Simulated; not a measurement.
System: TiB.

```cif
data_structure
_symmetry_space_group_name_H-M 'P 1'
_symmetry_Int_Tables_number 1
_cell_length_a 3.8685
_cell_length_b 3.8685
_cell_length_c 4.4472
_cell_angle_alpha 90.000
_cell_angle_beta 90.000
_cell_angle_gamma 120.000
_cell_volume 57.64
loop_
_atom_site_label
_atom_site_type_symbol
_atom_site_fract_x
_atom_site_fract_y
_atom_site_fract_z
_atom_site_occupancy
Ti1 Ti 0.66667 0.33333 0.25000 1
Ti2 Ti 0.33333 0.66667 0.75000 1
B1 B 0.66667 0.33333 0.75000 1
B2 B 0.33333 0.66667 0.25000 1
```

Space group P6₃/mmc; a structure generated by program, which may or may not match a known phase; computed without spin polarisation.

The calculation used DFT PBE, scalar-relativistic, plane waves, PAW.

Question: What will maps of the valence pseudo-density and electron localisation function show?

Answer: Ti–B (2.22 Å): the density is about 0.44 e/Å³ at the midpoint; the ELF peaks at about 0.70 in the valence shell of B, 0.8 Å from its nucleus, and is about 0.30 at the midpoint.
Bader's partition of the density gives Ti +1.45 and B −1.45 e.

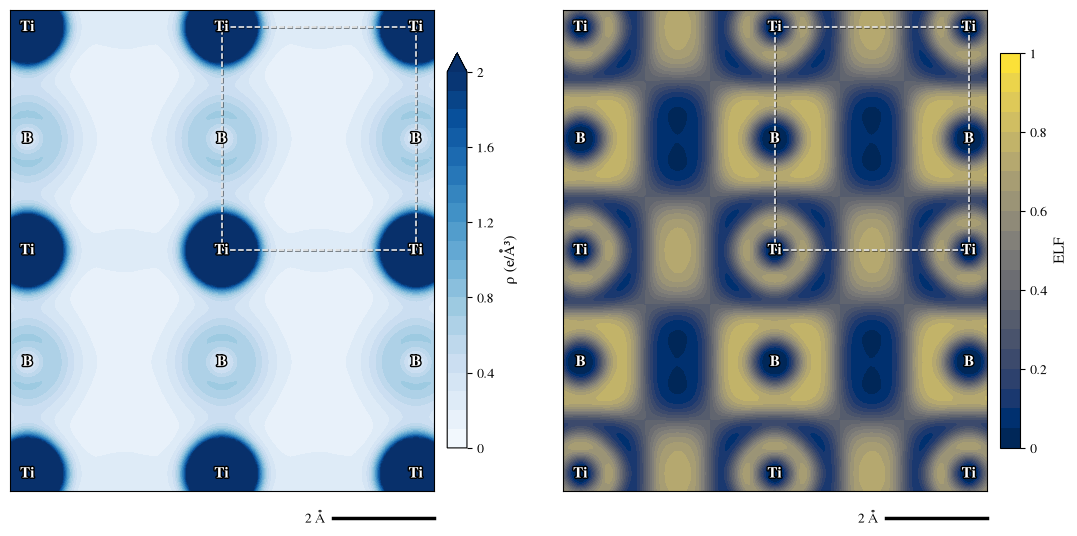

Computed valence pseudo-density and electron localisation function on the (100) plane of the conventional cell, in this order. 

Core electrons are frozen (PAW), and the valence fields are smoothed inside the atomic spheres.

Time and hardware: the PBE single point behind this (4 atoms in its input) needed 1.9 min (wall time) on one thread of Intel Xeon at 2.5 GHz (Skylake/Cascade Lake), with a peak memory of 0.46 GiB. Command: `dft run input.yaml --threads 1 --pin off --max-ram 2560MiB --backend cpu --events-out ev --progress --plain --runs-dir out`. The host was shared, so the time is rough. The program was a development build.
